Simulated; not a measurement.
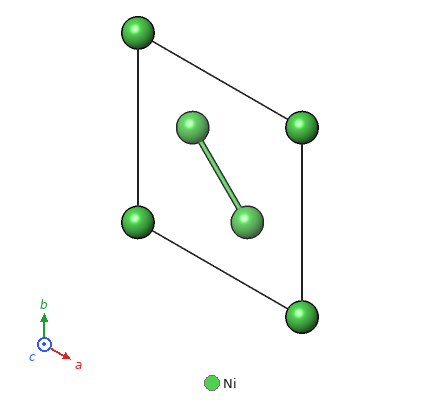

The structure, seen along [001]; the drawing may span several cells.

Given this structure, the input geometry of an electronic-structure calculation (not necessarily at equilibrium); the starting structure was generated, so it need not be a known form of this composition, written in its standard cell:

```yaml
crystal:
  lattice:
    - [4.01873, 0.00000, 0.00000]
    - [-2.00937, 3.48032, 0.00000]
    - [0.00000, 0.00000, 2.43636]
  atoms:
    - { symbol: Ni, position: [0.00000, 0.00000, 0.00000] }
    - { symbol: Ni, position: [0.33333, 0.66667, 0.50000] }
    - { symbol: Ni, position: [0.66667, 0.33333, 0.50000] }
```

### Predict the [001] zone-axis pattern (200 kV, kinematic, B = 0.5 Å²).

The spots form a hexagonal net with both shortest vectors at d = 2.01 Å, 60.0° apart. They are 2 -1 0 and 1 1 0. The pattern has symmetry 6mm. Reflections such as 0 1 0, 1 -1 0, 1 0 0 are allowed by the space group alone, but for these atoms absent or too weak to see.

Strongest reflections with d > 0.80 Å, one of each family (|F|² from tabulated Gaussian fits of the electron scattering factors, times a small damping for the curvature of the Ewald sphere):

```
   hkl  d (Å)  I (strongest = 100)
2 -1 0  2.009                  100
 3 0 0  1.160                   30
4 -2 0  1.005                   20
```

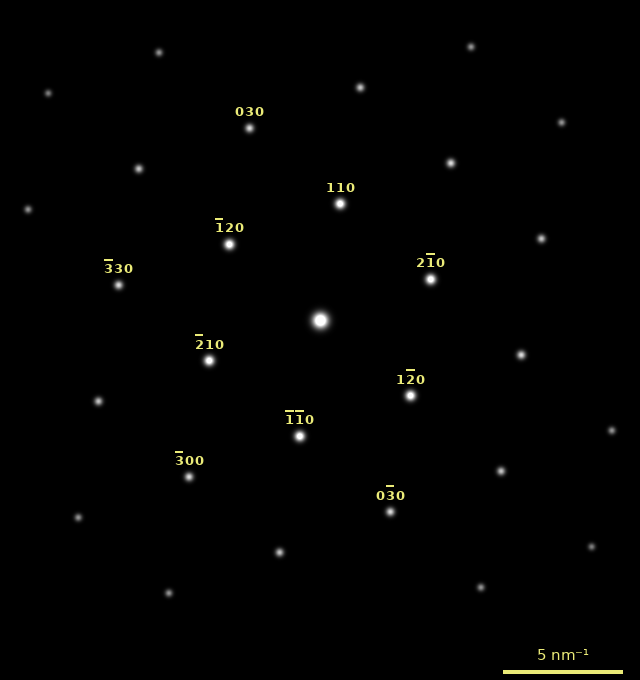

Calculated pattern, seen from the source side with [001] pointing towards the source.

The calculation behind this (3 atoms in its input) took 18 s (wall time) on 2 threads of Arm Neoverse V2. The host was shared with other jobs. The program was a development build.
